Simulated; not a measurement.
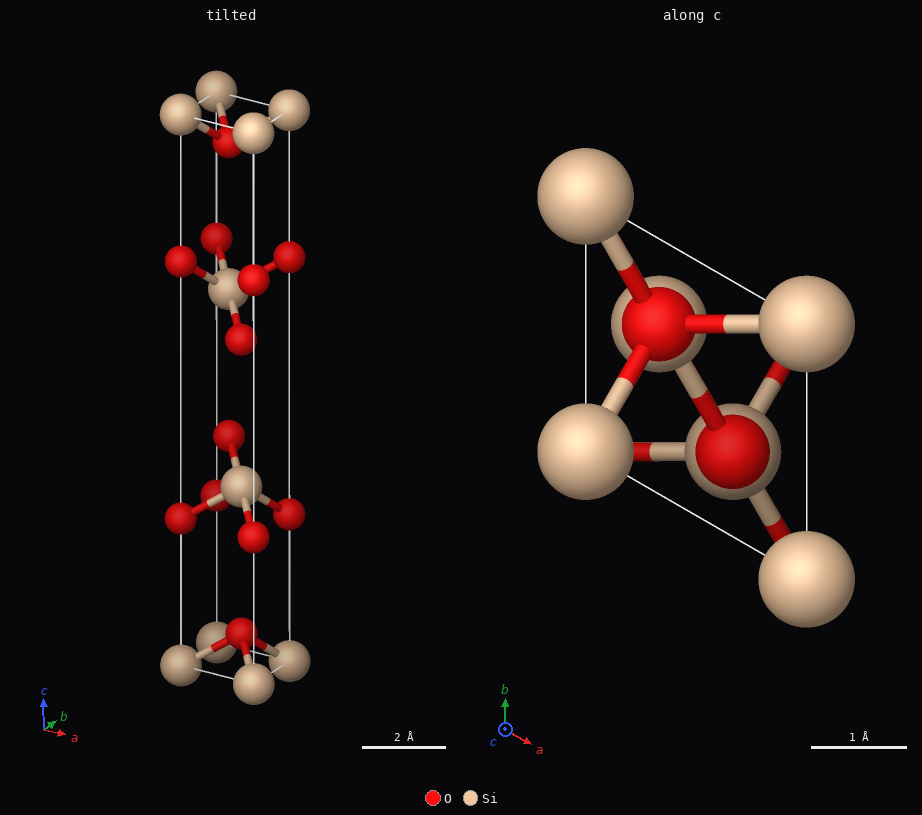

The crystal in a ball-and-stick representation, seen slightly off an axis and along the c axis. The parallelepiped is the drawn cell (a repeat of the simulation cell). Cell: a = 2.69 Å, b = 2.69 Å, c = 13.73 Å, α = 90.13°, β = 90.12°, γ = 120.00°.

The model was built from a structure type filled with these elements by a generator (whether the compound takes this form wasn't checked). Earlier steps of the study may have refined or changed the cell and positions. A calculation with the program used it as input.

Describe the crystal.

Answer. The structure is one of SiO$_{2}$. Strictly the space group is C2/m (No. 12, within 0.01 Å). It is a distorted form of a rhombohedral (trigonal R) structure, space group R-3m (No. 166) within 0.25 Å: cadmium chloride (CdCl₂) type. With Z = 3, the cell contains 3 Si, 6 O. O is coordinated by three Si in a trigonal pyramidal arrangement at about 1.8 Å. Si bonds to six O in a distorted octahedral arrangement at about 1.8 Å. The contacts within bonding distance build SiO2 layers parallel to (001).

Computational set-up: DFT PBE+D3(BJ), scalar-relativistic, plane waves, PAW, plane waves up to 420 eV, k-points about 0.27 Å⁻¹ apart, Gaussian smearing of 0.02 eV, no spin polarisation.

Does it come out as a metal, or with a gap?

Answer. An insulator at this level, with a gap of 6.16 eV, indirect.

Give the Bader charge of each element.

Answer. Si +3.24 e; O -1.62 e.

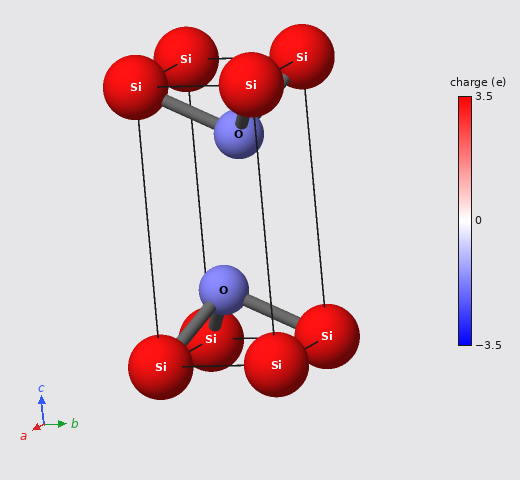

The atoms coloured by those charges. The run's cell of 3 atoms is drawn, so axes and origin can differ from the first picture.

Is this an equilibrium geometry for the method given?

Answer. Yes. All forces vanish to within 0.01 eV/Å. The pressure is 0.0 GPa, close to zero.

The PBE+D3(BJ) single point behind this (3 atoms in its input) took 64 s (wall time) on one thread of AMD EPYC 7R43 (Zen 3), with a peak memory of 0.53 GiB. The command was `dft run input.yaml --threads 1 --pin off --max-ram 2560MiB --backend cpu --events-out ev --progress --plain --runs-dir out`. The host was shared with other jobs. The program was a development build.
